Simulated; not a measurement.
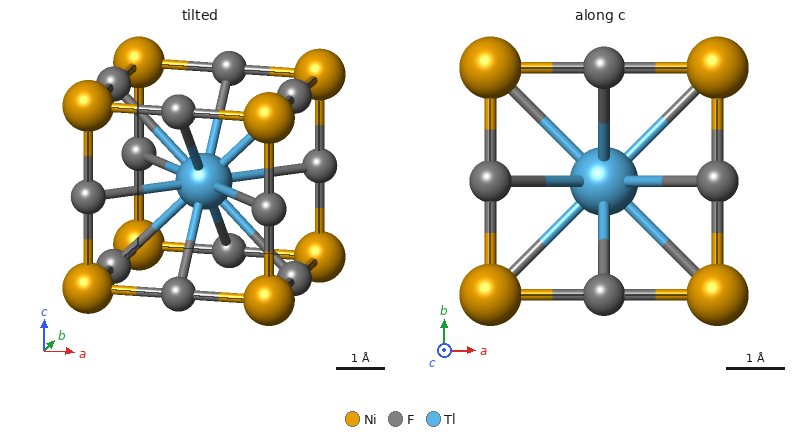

Structure drawing (ball-and-stick), viewed slightly off an axis and along the c axis. The parallelepiped is the conventional unit cell. Cell: a = 3.94 Å, b = 3.94 Å, c = 3.94 Å, α = 90.00°, β = 90.00°, γ = 90.00°.

Shown is a generated cell, made by putting these elements into a known structure type (the compound may or may not exist in this form), as it stood before any relaxation. The program was used for an electronic-structure calculation on it.

> Describe the arrangement of the atoms.

Its composition is TlNiF3. It takes space group Pm-3m (No. 221) on a primitive cubic lattice. Among the common structure types it is cubic perovskite. The cell has 5 atoms, namely 1 Tl, 1 Ni, 3 F. Ni is linked to six F in an octahedral arrangement at about 2.0 Å. F is surrounded by four Tl and two Ni in a distorted octahedral arrangement (about 2.8 Å to Tl, 2.0 Å to Ni). Tl is coordinated by twelve F in a cuboctahedral arrangement at about 2.8 Å. The bonds build a three-dimensional framework.

Electronic-structure method: DFT, PAW plane waves, r2SCAN. Parameters: a cutoff energy of 500 eV, k-points about 0.28 Å⁻¹ apart, Fermi-Dirac smearing of 0.06 eV, collinear spins.

> Which atoms carry magnetic moments in this run, and how do they order?

The state reached is antiferromagnetic. Sizes: Ni 1.7 μB; net moment 0.0 μB in the run's cell of 10 atoms.

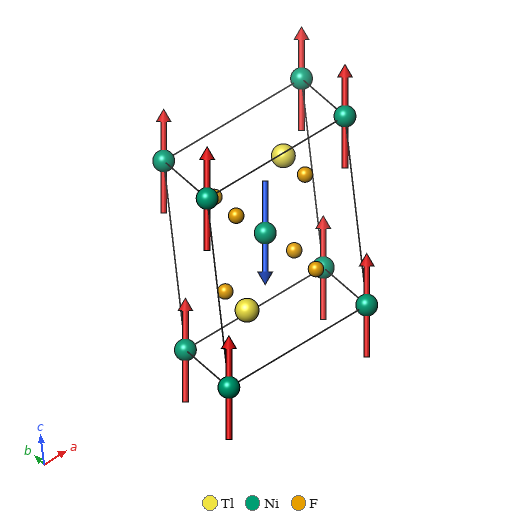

Site moments above 0.25 μB as arrows, small induced ones on non-metal atoms left out (red along the largest or up, blue against, purple across). The run's cell of 10 atoms is drawn, so axes and origin can differ from the first picture.

> What is the electronic character?

A semiconductor at this level, with a gap of 2.89 eV on the k-mesh.

> State the Bader charges by element.

Tl +0.89 e; Ni +1.46 e; F -0.78 e.

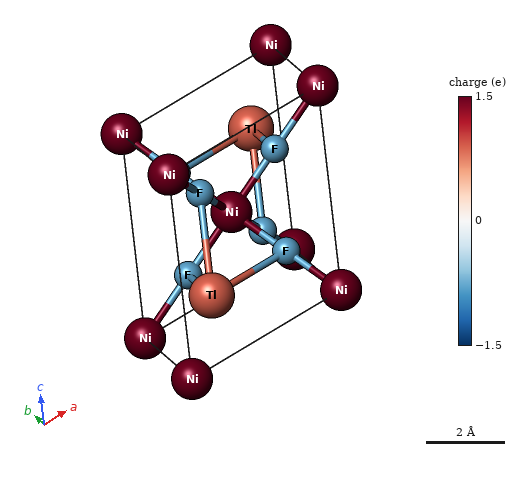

The atoms coloured by those charges. The run's cell of 10 atoms is drawn, so axes and origin can differ from the first picture.

> Can this geometry be taken as optimised?

No. All forces vanish to within 0.01 eV/Å. The pressure is 11.8 GPa, so the cell would expand.

Run time: the run behind this (10 atoms in its input) took 64 s (wall time) on 2 threads (processor not recorded). The program was a development build.
